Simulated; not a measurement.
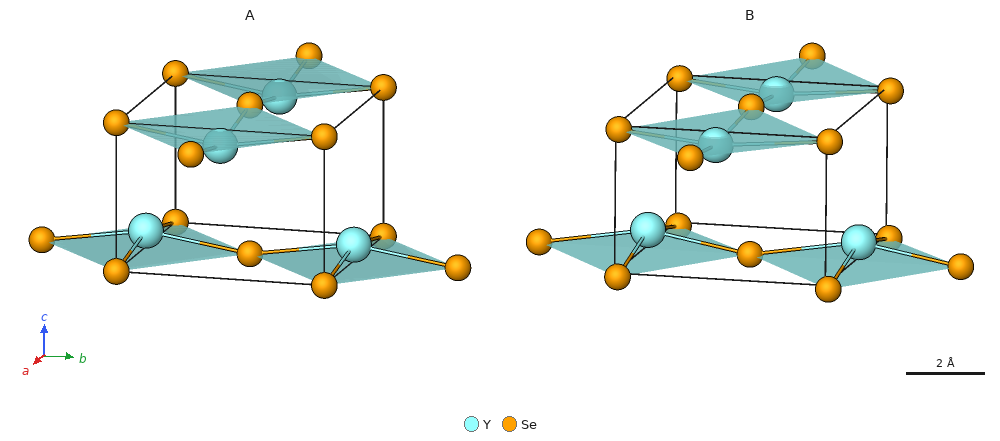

Two geometries of a crystal of YSe (built on the PbO type): one is the relaxed structure, the other was perturbed away from it. A polyhedral model of the cell of the calculation, seen slightly off an axis.

These are results of an electronic-structure code, DFT PBE, scalar-relativistic, plane waves, PAW, not measurements. Set-up: plane-wave cutoff 420 eV; k-point mesh 8 × 8 × 6; occupations gaussian; smearing width 0.05 eV; no spin polarisation.

> Which one is perturbed?

Structure B is the perturbed one. The cell is strained by +1.9 % along [1 −2 −1], −0.7 % along [2 2 −3], −1.9 % along [2 0 3] (volume −0.7 %) and atoms are displaced by up to 0.17 Å (root mean square over those that move 0.12 Å) relative to the cell. No relaxation follows. Among the bonded contacts that change: Se–Y 2.813 → 2.604 to 3.039 Å. The space group (tolerance 0.01 Å) goes from P4/nmm (No. 129) to P1 (No. 1). Energy change: +81.2 meV per atom. The pressure goes from 0.0 to 1.7 GPa. The principal stresses (compression positive) are 3.2 GPa along [3 1 1], 2.2 GPa roughly along [0 1 −1], −0.3 GPa roughly along [−1 1 3]. The largest force is 1.9 eV/Å, on a Y atom. The forces mostly point back along the displacements (cosine −0.85).

Limits of the set-up: without a dispersion correction the spacing of layers or molecules that only dispersion holds together is unreliable.

Wall-clock times with 4 atoms in the input: PBE single point, 31 s; PBE cell relaxation, 2.5 min. They ran on 2 threads of Arm Neoverse V2. Launch command: `dft run input.yaml --threads 2 --pin off --max-ram 2662MiB --backend cpu --events-out ev --progress --plain --runs-dir out`. Each time covers all that its run computed. The hosts were shared, so the times are rough. The program was a development build.
